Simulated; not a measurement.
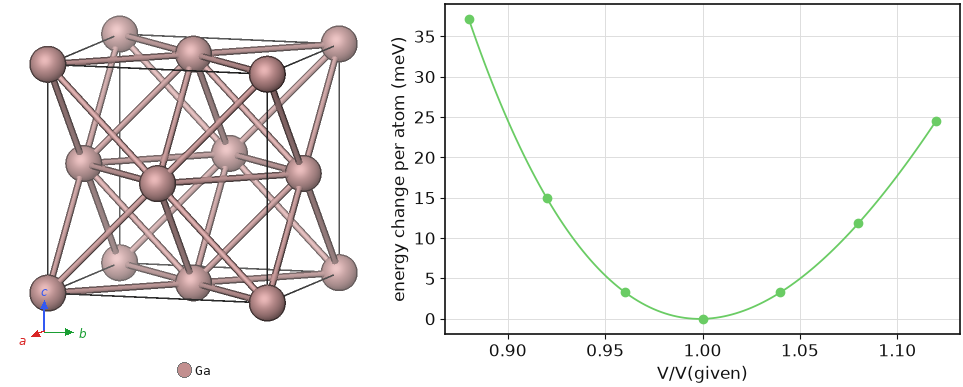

The picture above shows the energy change per atom against V/V(given) for Ga, space group Fm-3m (No. 225). The conventional cell is drawn beside the plot.

Starting cell:
```yaml
crystal:
  lattice:
    - [0.00000, 2.21086, 2.21086]
    - [2.21086, 0.00000, 2.21086]
    - [2.21086, 2.21086, 0.00000]
  atoms:
    - { symbol: Ga, position: [0.00000, 0.00000, 0.00000] }
```

How it was computed, with an electronic-structure code: plane-wave DFT, scalar-relativistic PAW made under PBE with cores redone for the functional, no dispersion; the given relaxed cell is scaled uniformly, energy at zero smearing counts from the unscaled cell, pressure at the given Fermi-Dirac smearing is positive in compression. Level: BLYP, no spin polarisation.

wave cutoff 420 eV; smearing width 0.1 eV; k mesh 20×20×20.

V(given) is 21.61 Å³/atom.

From this curve and the settings, what does the calculation give for the pressure at the same points?

The pressure falls from 5.34 GPa at V/V(given) 0.88 to −2.63 GPa at 1.12, and changes sign near 1.00.

```csv
V/V(given),pressure (GPa)
0.88,5.34
0.92,3.13
0.96,1.40
1.00,0.02
1.04,-1.07
1.08,-1.94
1.12,-2.63
```

Run times: 7 timed runs behind this (BLYP equation of state) took 2.2 to 2.6 s of wall time each (median 2.5 s), on 2 threads (processor not recorded). The program was a development build.
